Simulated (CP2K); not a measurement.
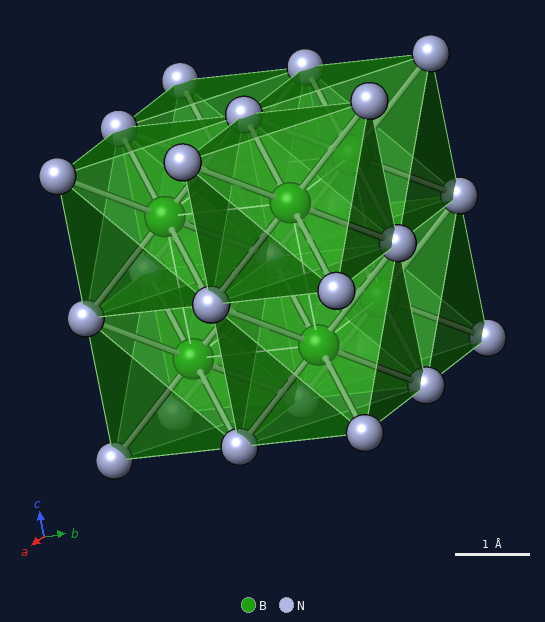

Fig. 1: The structure as given in the input (polyhedral view of the cell of the calculation, seen slightly off an axis; polyhedra are completed across the faces of the cell).

## BN: single-point calculation

The run: single-point calculation of BN (C2/m, 2 atoms in the cell). Method and program: DFTB (no charge self-consistency), tables shipped with the program (CP2K 2026.2).

The structure was built on a prototype by a generator. It belongs to a series of runs on one base structure; here: volume -6%.

**Log**
```
1plyea

 CP2K| version string:                                       CP2K version 2026.2
 CP2K|            -lib tblite libvori libbqb
 CP2K| Input file name                                                   run.inp

 GLOBAL| Force Environment number                                              1
 GLOBAL| Cholesky decomposition library                                ScaLAPACK
 GLOBAL| Direct generalized diagonalization requested                          F
 GLOBAL| Matrix multiplication library                                 ScaLAPACK

 GENERATE|  Preliminary Number of Bonds generated:                             0
 GENERATE|  Achieved consistency in connectivity generation.

              #####   #####        # ######  ####### ####### ######
             #     # #     #      #  #     # #          #    #     #
             #     # #           #   #     # #          #    #     #
             #     #  #####     #    #     # #####      #    ######
             #   # #       #   #     #     # #          #    #     #
             #    #  #     #  #      #     # #          #    #     #
              #### #  #####  #       ######  #          #    ######

                                    Version 0.2
                               J. Hutter and T. Heine

 EWALD| Summation is done by:                                               SPME
 EWALD| Alpha parameter [       ANGSTROM^-1]                              0.3500
 EWALD| Real Space Cutoff [          ANGSTROM]                            9.6398
 EWALD| G-space max. Miller index                         25        25        25
 EWALD| Spline interpolation order                                             6

 *** available. The full set of unoccupied MOs will be used. Use           ***
 *** 'ADDED_MOS -1' to always use all available MOs and to get rid of this ***
 *** warning.                                                              ***

 TOTAL NUMBERS AND MAXIMUM NUMBERS

  Total number of            - Atomic kinds:                                   2
                             - Atoms:                                          2
                             - Shell sets:                                     0
                             - Shells:                                         4
                             - Primitive Cartesian functions:                  0
                             - Cartesian basis functions:                      8
                             - Spherical basis functions:                      8

  Maximum angular momentum of the orbital basis functions:                     1

  LRI_AUX Basis:
  Total number of            - Shell sets:                                     0
                             - Shells:                                         4
                             - Primitive Cartesian functions:                  0
                             - Cartesian basis functions:                      8
                             - Spherical basis functions:                      8
                               Maximum angular momentum                        1

  RI_HXC Basis:
  Total number of            - Shell sets:                                     0
                             - Shells:                                         4
                             - Primitive Cartesian functions:                  0
                             - Cartesian basis functions:                      8
                             - Spherical basis functions:                      8
                               Maximum angular momentum                        1

  AUX_FIT ADMM-Basis:
  Total number of            - Shell sets:                                     0
                             - Shells:                                         4
                             - Primitive Cartesian functions:                  0
                             - Cartesian basis functions:                      8
                             - Spherical basis functions:                      8
                               Maximum angular momentum                        1

  Nuclear Basis:
  Total number of            - Quantum atomic kinds:                           0
                             - Quantum atoms:                                  0
                             - Shell sets:                                     0
                             - Shells:                                         4
                             - Primitive Cartesian functions:                  0
                             - Cartesian basis functions:                      8
                             - Spherical basis functions:                      8
                               Maximum angular momentum                        1
                        added MOs                                         4    0
                        --------------------------------------------------------
                        Smear method:                                FERMI_DIRAC
                        Electronic temperature [K]:                        232.0
                        Electronic temperature [a.u.]:                  7.35E-04
                        Accuracy threshold:                             1.00E-10
                        --------------------------------------------------------
                        No outer SCF

 Extrapolation method: initial_guess

 Number of electrons:                                                          8
 Number of occupied orbitals:                                                  4
 Number of molecular orbitals:                                                 8

 Number of orbital functions:                                                  8
 Number of independent orbital functions:                                      8

 Diagonalization                       Time:      0.16             -3.3523098582
  Core Hamiltonian energy:                                     -3.49701077691724
  Repulsive potential energy:                                   0.14470091873873
  Dispersion energy:                                            0.00000000000000
  Electronic entropic energy:                                  -0.00000000000091
  Fermi energy:                                                -0.18994853634879

  Total energy:                                                -3.35230985817851

 ENERGY| Total FORCE_EVAL ( QS ) energy [hartree]             -3.352309858178512

 FORCES| Atomic forces [hartree/bohr]
 FORCES|   Atom     x               y               z               |f|
 FORCES|      1 -4.29169189E-13 -1.90583863E-12 -2.21203414E-12   2.95118656E-12
 FORCES|      2  4.29166685E-13  1.90583660E-12  2.21203568E-12   2.95118604E-12
 FORCES| Sum    -2.50417350E-18 -2.02968946E-18  1.53879417E-18
 FORCES| Total atomic force                                       3.57189190E-18

 STRESS| Analytical stress tensor [bar]
 STRESS|                        x                   y                   z
 STRESS|      x        3.29374005572E+05   1.08997078691E+05   7.97354968503E+04
 STRESS|      y        1.08997078691E+05   2.08017641962E+05   8.34527514748E+04
 STRESS|      z        7.97354968503E+04   8.34527514748E+04   1.53075952189E+05
 STRESS| 1/3 Trace                                             2.30155866575E+05
 STRESS| Determinant                                           6.50365472528E+15

 STRESS| Eigenvectors and eigenvalues of the analytical stress tensor [bar]
 STRESS|                        1                   2                   3
 STRESS| Eigenvalues   9.26852160035E+04   1.60447462598E+05   4.37334921122E+05
 STRESS|      x          -0.005269049809     -0.624399275568      0.781087563455
 STRESS|      y          -0.582934339140      0.636570870198      0.504940673215
 STRESS|      z           0.812502180529      0.452662205056      0.367337902685
```

This output came from the following input.

**Input**
```
&GLOBAL
 PROJECT run
 RUN_TYPE ENERGY_FORCE
 PRINT_LEVEL LOW
&END GLOBAL
&FORCE_EVAL
 METHOD QS
 STRESS_TENSOR ANALYTICAL
 &DFT
  &QS
   METHOD DFTB
   &DFTB
    SELF_CONSISTENT F
    &PARAMETER
     PARAM_FILE_PATH DFTB/nonscc
     PARAM_FILE_NAME nonscc_parameter
    &END PARAMETER
   &END DFTB
  &END QS
  &POISSON
   &EWALD
    EWALD_TYPE SPME
    GMAX 25
   &END EWALD
  &END POISSON
  &KPOINTS
   SCHEME MONKHORST-PACK 7 7 7
   SYMMETRY F
   FULL_GRID F
  &END KPOINTS
  &SCF
   ADDED_MOS 8
   EPS_SCF 1e-6
   MAX_SCF 80
   &DIAGONALIZATION
   &END DIAGONALIZATION
   &MIXING
    METHOD DIRECT_P_MIXING
    ALPHA 0.3
   &END MIXING
   &SMEAR
    METHOD FERMI_DIRAC
    ELECTRONIC_TEMPERATURE [K] 232
   &END SMEAR
   &PRINT
    &ITERATION_INFO
    &END ITERATION_INFO
   &END PRINT
  &END SCF
 &END DFT
 &SUBSYS
  &CELL
   A 2.60692283 0.00000000 0.00000000
   B 1.20796356 2.31203303 0.00000000
   C 1.20796356 0.69665402 2.20543577
  &END CELL
  &COORD
   SCALED
   B 0.00000000 0.00000000 0.00000000
   N 0.50000000 0.50000000 0.50000000
  &END COORD
 &END SUBSYS
 &PRINT
  &STRESS_TENSOR
  &END STRESS_TENSOR
  &FORCES
  &END FORCES
 &END PRINT
&END FORCE_EVAL
```

Launched with:
```bash
cp2k.psmp -i run.inp
```

**Summary**

- outcome: converged
- space group (tolerance 0.01 Å): C2/m (12)
- free energy: −91.2210 eV
- pressure: 23.02 GPa
- largest force (length of the vector): under 0.001 eV/Å
- hardware: 2 threads of Arm Neoverse V1, 24 GiB of memory available, shared host
- wall time: 0.57 s (CPU time 0.79 s)
- peak memory: 0.14 GiB
